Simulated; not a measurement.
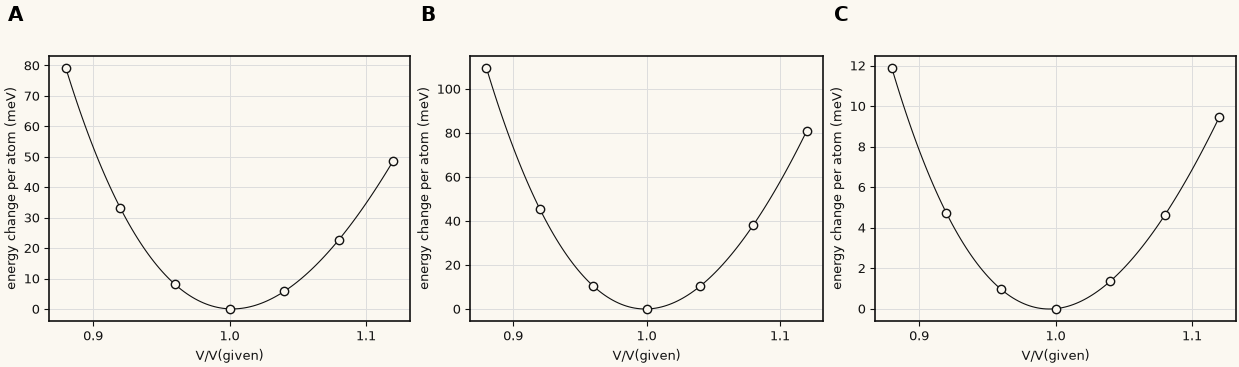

Each panel shows the energy change per atom against V/V(given) for one of these solids: Na, Pm-3m (No. 221), 42.3 Å³/atom; Si, Im-3m (No. 229), 14.8 Å³/atom; Zr, P6_3/mmc (No. 194), 23.9 Å³/atom.

Computed with an electronic-structure code: plane-wave DFT, scalar-relativistic PAW made under PBE with cores redone for the functional, no dispersion; the given relaxed cell is scaled uniformly, energy at zero smearing counts from the unscaled cell, pressure at the given Fermi-Dirac smearing is positive in compression. Level: revPBE, no spin polarisation.

Which panel belongs to which solid?

Answer. A is Si (energy change per atom from 0.00 meV to 79.17 meV, V0 14.78 Å³/atom, B0 92.4 GPa); B is Zr (energy change per atom from 0 meV to 110 meV, V0 23.83 Å³/atom, B0 87.2 GPa); C is Na (energy change per atom from 0.00 meV to 11.88 meV, V0 42.15 Å³/atom, B0 5.54 GPa).

Time and hardware: 21 timed runs behind this (revPBE equation of state) took 0.57 to 4.9 s of wall time each (median 0.81 s), on 2 threads of Arm Neoverse V1 (where recorded). Some hosts were shared with other jobs. The program was a development build.
